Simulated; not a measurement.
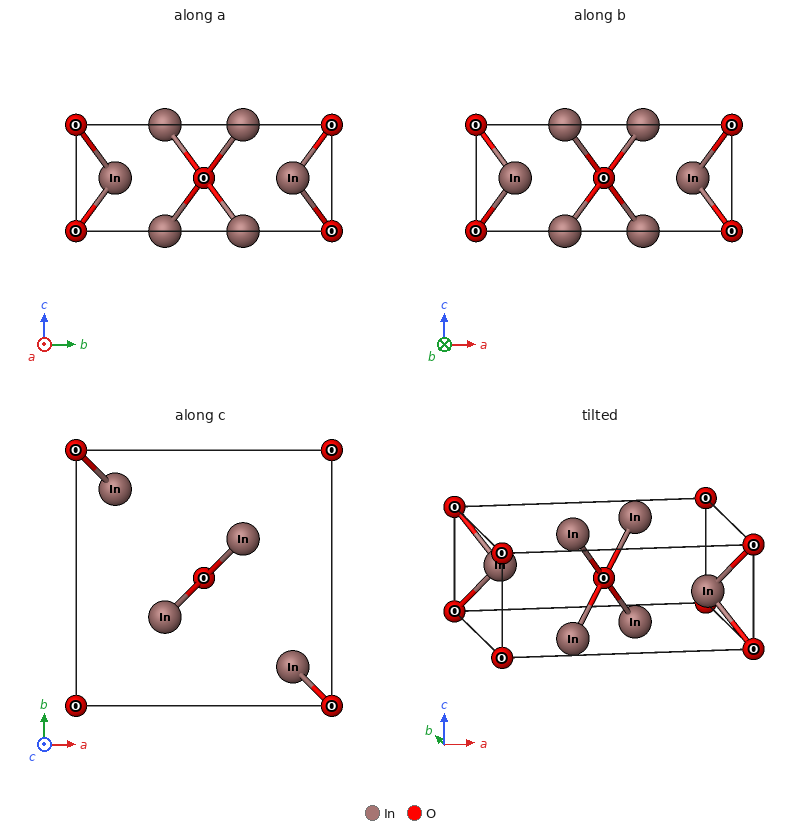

Structure drawing (ball-and-stick), viewed along the a axis, along the b axis, along the c axis and slightly off an axis. Atoms at the boundary of the conventional unit cell (the box) are drawn once for each face, edge or corner they touch.

Lattice parameters: a = 7.659 Å, b = 7.659 Å, c = 3.184 Å, α = 90.00°, β = 90.00°, γ = 90.00°. Put a along x and b in the xy plane.

Express the structure as a POSCAR file, with free fractional coordinates to two decimals.

Answer.
```
In O
1.0
     7.659    0.000    0.000
     0.000    7.659    0.000
     0.000    0.000    3.184
In O
4 2
Direct
  0.35 0.35 0.00
  0.15 0.85 0.50
  0.65 0.65 0.00
  0.85 0.15 0.50
  0.00 0.00 0.00
  0.50 0.50 0.50
```

Origin of the cell: a structure type filled with these elements by a generator (whether the compound takes this form wasn't checked). The picture shows the end point of a geometry optimisation with DFT PBE, scalar-relativistic, plane waves, PAW.

Run time: the PBE cell relaxation behind this (6 atoms in its input) took 66 s of wall time on one thread of Intel Xeon Platinum 8259CL (Skylake/Cascade Lake), with a peak memory of 0.71 GiB. The host was shared, and the program was a development build.
